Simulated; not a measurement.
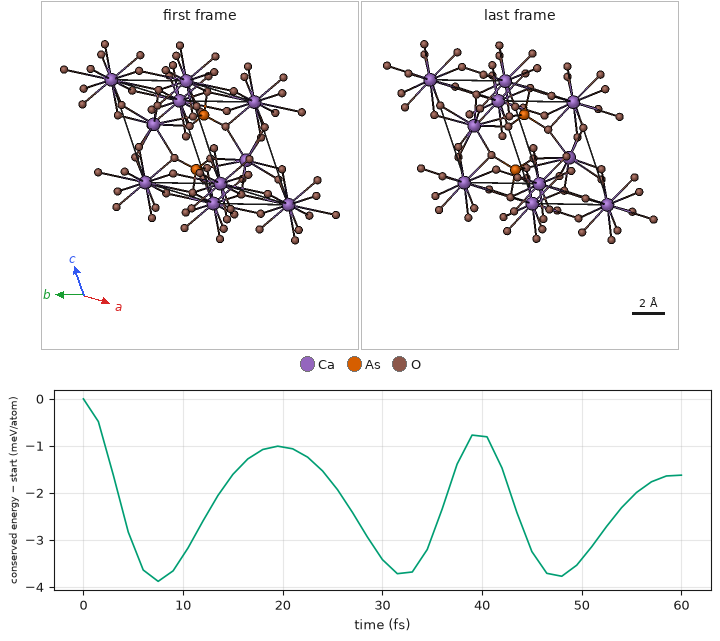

First-principles dynamics of a 13-atom cell of Ca3As2O8, 60 fs long. Style: ball-and-stick. Shown: the simulation cell, from a free direction. Bonds to atoms that aren't drawn are left out.

These are results of DFT, PAW plane waves, PBE, not measurements. Settings: plane-wave cutoff 420 eV; k-point mesh 3 × 3 × 3; Fermi-Dirac smearing 0.1 eV; Nosé-Hoover thermostat (NVT); set temperature 300 K; time step 1.5 fs.

Is this trajectory numerically sound?

The conserved quantity stays between −3.9 and 0 meV per atom of its start. A straight-line fit has a slope that amounts to −0.5 meV per atom over 60 fs (0.4 % of the mean kinetic energy), and the ripple about it is 1.4 % of the kinetic energy's fluctuation. That is tolerable for a short run, though not tight (an offset or drift over 2 % of the kinetic energy, or a ripple over 7 %). Over the second half the temperature averages 863 K (spread ±567 K). That is above the set 300 K, because the structure releases potential energy faster than the thermostat removes it. The potential energy in the second half lies on average 122 meV per atom below the first frame. The first frame is far from relaxed (force components up to 7.4 eV/Å), so much of the motion is the structure settling.

Cost: 3.2 min on 2 threads of Intel(R) Xeon(R) Platinum 8375C CPU @ 2.90GHz (Ice Lake), with other jobs on the host, peak memory 0.62 GiB.
